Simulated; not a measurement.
# GdBr3: what the fields show

Input file:

```
crystal:
  lattice:
    - [5.6530932818, 0.0, 0.0]
    - [0.0, 5.6530932818, 0.0]
    - [0.0, 0.0, 5.6530932818]
  atoms:
    - { symbol: Gd, position: [0.0, 0.0, 0.0], spin: 7.0 }
    - { symbol: Br, position: [0.5, 0.0, 0.0] }
    - { symbol: Br, position: [0.0, 0.0, 0.5] }
    - { symbol: Br, position: [0.0, 0.5, 0.0] }
basis:
  ecutwfc: 500
  ecutrho_ratio: 4
kpoints:
  mp_grid: { grid: [6, 6, 6] }
hamiltonian:
  xc: r2scan
scf:
  occupations: { method: gaussian, width: 0.05 }
output:
  forces: true
  stress: true
  eigenvalues: true
  populations: true
  hubbard: { sites: [{ species: Gd, l: f }] }
  write_density: true
  write_potential: true
  elf: true
  volumetric_format: npy
magnetization:
  spin_polarized: true
```

Launched as:

```sh
dft run input.yaml --threads 2 --pin off --max-ram 2662MiB --backend cpu --events-out ev --progress --plain --runs-dir out
```

Below, planes, directions and counts refer to the conventional cell (a = 5.65 Å, b = 5.65 Å, c = 5.65 Å, α = 90.00°, β = 90.00°, γ = 90.00°).

Space group Pm-3m; started from the ReO3 prototype, which need not be the ambient phase; spin-polarised.

All numbers below come from DFT r2SCAN, scalar-relativistic, plane waves, PAW.

Core electrons are frozen (PAW), and the valence fields are smoothed inside the atomic spheres.

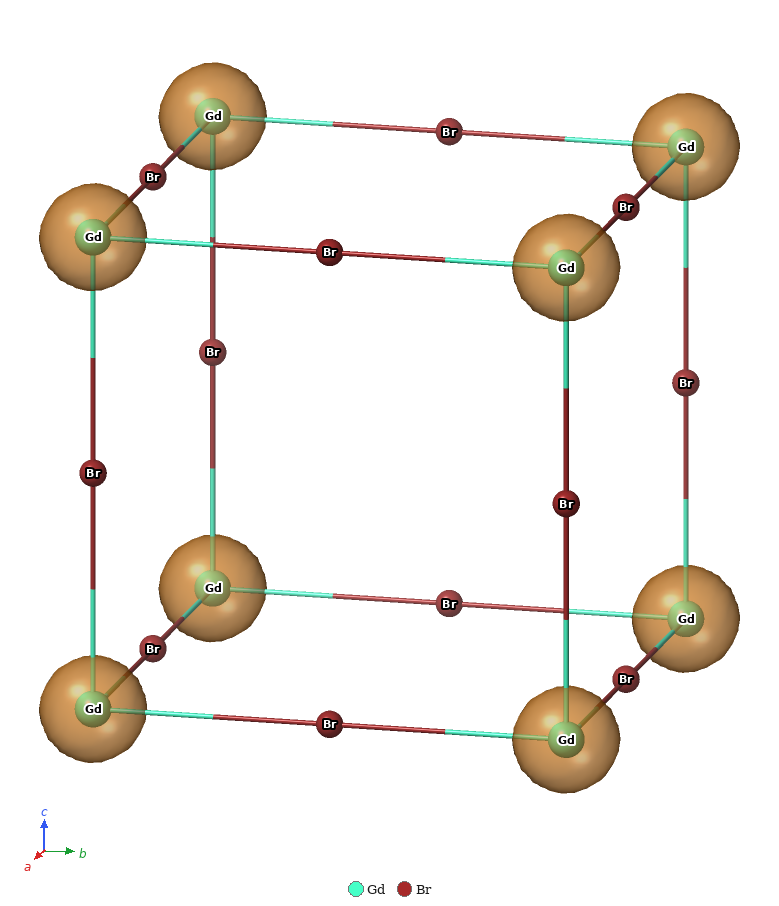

Figure 1. Isosurface of the spin density (up minus down) at +2 e/Å³ (orange), seen slightly off an axis. Sticks mark near contacts.

### Which atoms carry the moments, and with what signs?

The largest spin moments sit on Gd: +7.0 μB in one cell of 4 atoms: parallel main moments, as the calculation's own cell holds one site of this kind. The cell of the calculation (4 atoms) carries 7.0 μB of net spin moment.

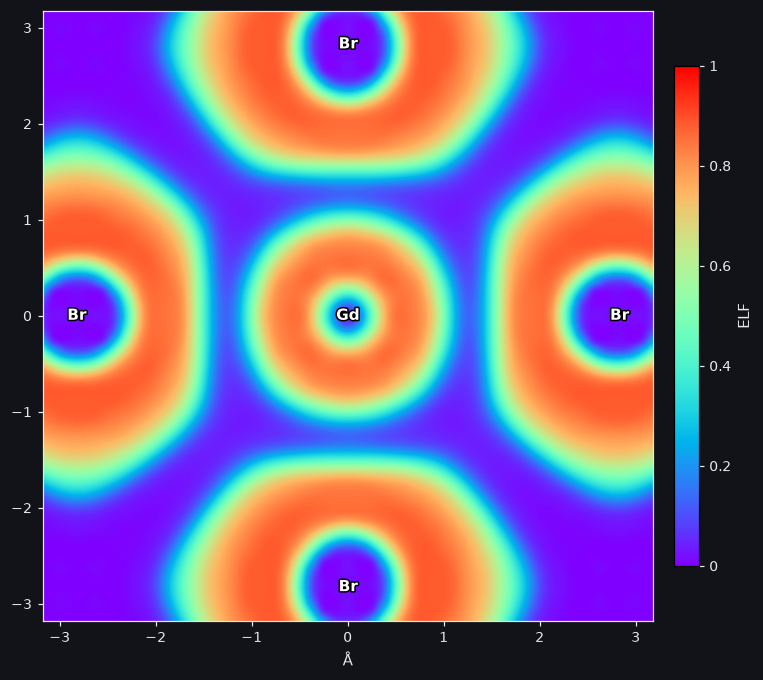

Figure 2. Electron localisation function on the (001) plane of the conventional cell.

### What does the map show?

- The section cuts through Gd and Br sites.
- Gd–Br (2.83 Å): the ELF is about 0.25 at the midpoint and 0.15 at its lowest between the atoms; no shared electron pair shows on this line.
- The features right at Gd lie inside the PAW spheres, where the map follows smoothed inner orbitals and isn't to be read closely.

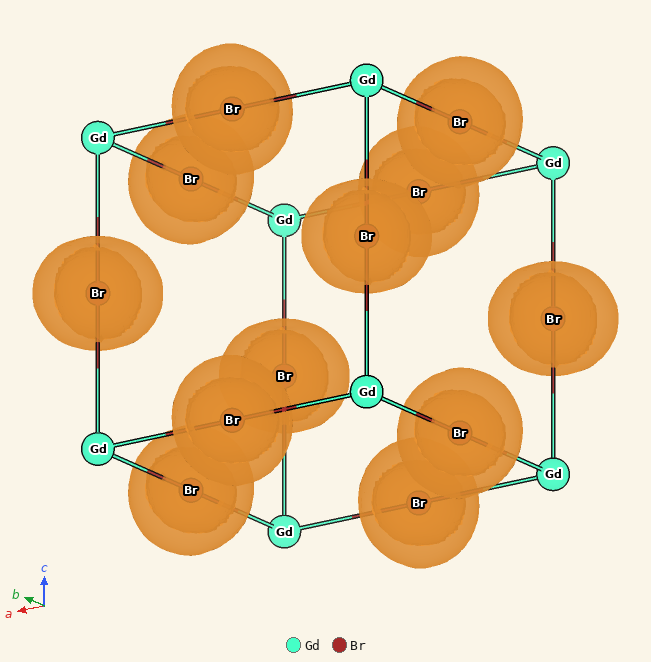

Figure 3. Isosurface of the electron localisation function at 0.85 (orange), seen at an oblique angle. Only the valence region is drawn (cores and ρ < 0.01 e/Å³ removed). Sticks mark near contacts.

### Where are the electrons localised?

The surface consists of three regions wrapped around Br (the valence shell of each), counted in one cell of 4 atoms. Any copies at cell faces, edges or corners count once.

### Does the calculation make it a metal, or give it a gap?

It is gapped, with a Kohn–Sham gap of 2.9 eV at the computed k-points (the band edges may lie off the mesh, which would make the gap smaller).

The r2SCAN single point behind this (4 atoms in its input) needed 25 s of wall time on 2 threads of Arm Neoverse V2, with a peak memory of 0.96 GiB. The host was shared, so the time is rough. The program was a development build.
